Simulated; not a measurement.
Pt (Fmm2, No. 42): the geometry relaxed with DFT PBE, scalar-relativistic, plane waves, PAW; the starting structure was generated, so it need not be a known form of this composition.

```yaml
crystal:
  lattice:
    - [8.00907, 0.00000, 0.00000]
    - [0.00000, 9.00893, 0.00000]
    - [0.00000, 0.00000, 5.08918]
  atoms:
    - { symbol: Pt, position: [0.82439, 0.00000, 0.45754] }
    - { symbol: Pt, position: [0.17561, 0.00000, 0.45754] }
    - { symbol: Pt, position: [0.00000, 0.22350, 0.67372] }
    - { symbol: Pt, position: [0.00000, 0.27650, 0.17372] }
    - { symbol: Pt, position: [0.00000, 0.00000, 0.00917] }
    - { symbol: Pt, position: [0.82439, 0.50000, 0.95754] }
    - { symbol: Pt, position: [0.17561, 0.50000, 0.95754] }
    - { symbol: Pt, position: [0.00000, 0.72350, 0.17372] }
    - { symbol: Pt, position: [0.00000, 0.77650, 0.67372] }
    - { symbol: Pt, position: [0.00000, 0.50000, 0.50917] }
    - { symbol: Pt, position: [0.32439, 0.00000, 0.95754] }
    - { symbol: Pt, position: [0.67561, 0.00000, 0.95754] }
    - { symbol: Pt, position: [0.50000, 0.22350, 0.17372] }
    - { symbol: Pt, position: [0.50000, 0.27650, 0.67372] }
    - { symbol: Pt, position: [0.50000, 0.00000, 0.50917] }
    - { symbol: Pt, position: [0.32439, 0.50000, 0.45754] }
    - { symbol: Pt, position: [0.67561, 0.50000, 0.45754] }
    - { symbol: Pt, position: [0.50000, 0.72350, 0.67372] }
    - { symbol: Pt, position: [0.50000, 0.77650, 0.17372] }
    - { symbol: Pt, position: [0.50000, 0.50000, 0.00917] }
```

What will a HAADF-like image along [010] show? Simulated incoherent Z contrast: every atom adds Z^1.7 spread by a probe of 0.50 Å full width; channelling and multiple scattering are left out. The display is stretched by a gamma of 0.8; percentages refer to the linear signal.

The columns repeat on a rectangular net of 2.54 × 4.00 Å (plane group pm). The brightest columns hold 2 Pt per repeat; in falling brightness follow 1 Pt (about 50 %). Brightness is counted from the darkest point of the image. The closest visible columns (Pt and Pt) are 0.84 Å apart in projection. Along the beam the structure repeats every 9.01 Å (by the cell; the image doesn't show it).

| column | atoms along the beam per repeat | peak brightness |
| --- | --- | --- |
| Pt | 2 Pt | 100 % |
| Pt | 1 Pt | 50 % |

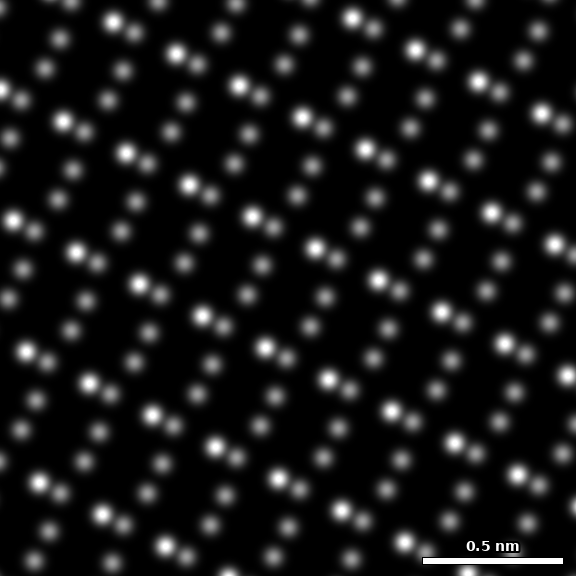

The simulated image.

Timing: the PBE cell relaxation behind this (5 atoms in its input) took 14 min of wall time on one thread (processor not recorded). The program was a development build.
